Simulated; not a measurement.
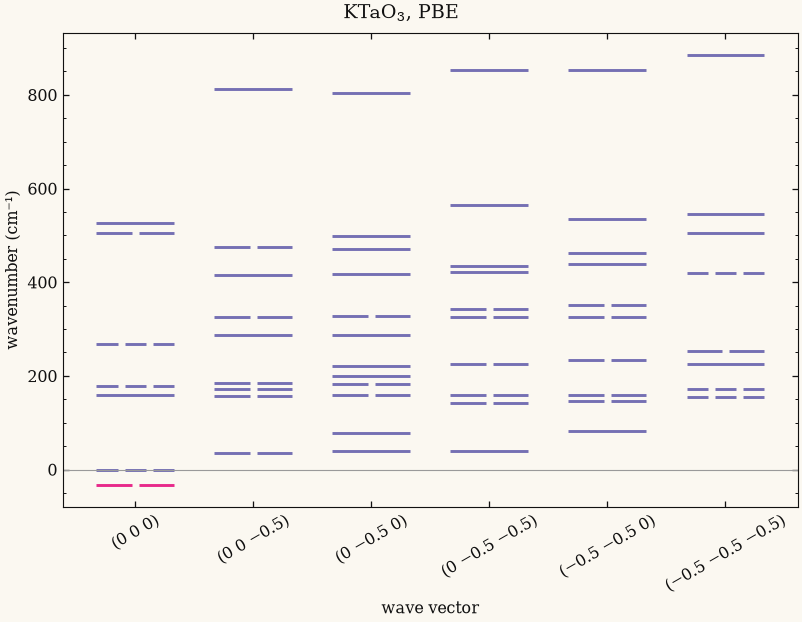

The plot gives the computed phonon frequencies at several wave vectors (in fractions of the reciprocal vectors of the given cell) for KTaO₃, space group P4mm (No. 99) (cell built by us, not taken from a database). Imaginary frequencies are drawn as negative.

Structure:
```
CELL_PARAMETERS angstrom
4.01980 0.00000 0.00000
0.00000 4.01980 0.00000
0.00000 0.00000 4.04671
ATOMIC_POSITIONS crystal
K 0.50000 0.50000 0.49435
Ta 0.00000 0.00000 0.98605
O 0.50000 0.00000 0.00589
O 0.00000 0.50000 0.00589
O 0.00000 0.00000 0.50782
```

Method: harmonic phonon frequencies at the irreducible points of a q mesh with atoms at rest in the given cell, q in fractions of the reciprocal cell vectors, no long-range term at q = 0, imaginary frequencies are negative, the first points where there are many; plane waves with PAW datasets. Level: PBE, no spin polarisation.

- wave cutoff: 420 eV
- k mesh: 8×8×8
- occupations: fixed
- pressure: 0 GPa
- phonon method: linear response
- q mesh: 2×2×2

> Is the structure dynamically stable by these modes?

Two modes are imaginary at (0 0 0), the softest at 34.0i cm⁻¹, so the structure is dynamically unstable.

> Where does the highest mode lie?

The highest mode among the wave vectors computed lies at 885.8 cm⁻¹, at (−0.5 −0.5 −0.5) (at the zone centre itself the field of polar modes is left out).

Keep in mind: vibrations at or below zero.

The computed values:

| at | frequency (cm⁻¹) |
| --- | --- |
| (0 0 0) | −34.0 |
| (0 0 0) | −34.0 |
| (0 0 0) | 0.0 |
| (0 0 0) | 0.0 |
| (0 0 0) | 0.0 |
| (0 0 0) | 158.7 |
| (0 0 0) | 177.6 |
| (0 0 0) | 177.6 |
| (0 0 0) | 187.4 |
| (0 0 0) | 267.6 |
| (0 0 0) | 267.6 |
| (0 0 0) | 269.0 |
| (0 0 0) | 504.8 |
| (0 0 0) | 504.8 |
| (0 0 0) | 525.7 |
| (0 0 −0.5) | 34.6 |
| (0 0 −0.5) | 34.6 |
| (0 0 −0.5) | 156.6 |
| (0 0 −0.5) | 156.6 |
| (0 0 −0.5) | 171.4 |
| (0 0 −0.5) | 171.4 |
| (0 0 −0.5) | 183.8 |
| (0 0 −0.5) | 193.2 |
| (0 0 −0.5) | 286.4 |
| (0 0 −0.5) | 326.7 |
| (0 0 −0.5) | 326.7 |
| (0 0 −0.5) | 415.9 |
| (0 0 −0.5) | 474.6 |
| (0 0 −0.5) | 474.6 |
| (0 0 −0.5) | 811.6 |
| (0 −0.5 0) | 39.3 |
| (0 −0.5 0) | 78.9 |
| (0 −0.5 0) | 158.6 |
| (0 −0.5 0) | 159.3 |
| (0 −0.5 0) | 183.1 |
| (0 −0.5 0) | 183.2 |
| (0 −0.5 0) | 200.6 |
| (0 −0.5 0) | 221.5 |
| (0 −0.5 0) | 286.6 |
| (0 −0.5 0) | 328.0 |
| (0 −0.5 0) | 328.5 |
| (0 −0.5 0) | 417.4 |
| (0 −0.5 0) | 472.0 |
| (0 −0.5 0) | 498.3 |
| (0 −0.5 0) | 805.0 |
| (0 −0.5 −0.5) | 39.1 |
| (0 −0.5 −0.5) | 141.6 |
| (0 −0.5 −0.5) | 142.1 |
| (0 −0.5 −0.5) | 159.0 |
| (0 −0.5 −0.5) | 164.8 |
| (0 −0.5 −0.5) | 224.8 |
| (0 −0.5 −0.5) | 234.0 |
| (0 −0.5 −0.5) | 325.8 |
| (0 −0.5 −0.5) | 328.5 |
| (0 −0.5 −0.5) | 343.1 |
| (0 −0.5 −0.5) | 351.5 |
| (0 −0.5 −0.5) | 422.8 |
| (0 −0.5 −0.5) | 435.5 |
| (0 −0.5 −0.5) | 565.4 |
| (0 −0.5 −0.5) | 853.8 |
(the first 60 of 90 rows)

Time and hardware: the PBE phonon run behind this took 12 min of wall time on one thread of Intel Xeon 6975P-C (Granite Rapids), with a peak memory of 1.8 GiB. Command: `dft run input.yaml --threads 1 --pin off --max-ram 2560MiB --backend cpu --events-out ev --progress --plain --runs-dir out`. The host was shared, and the program was a development build.
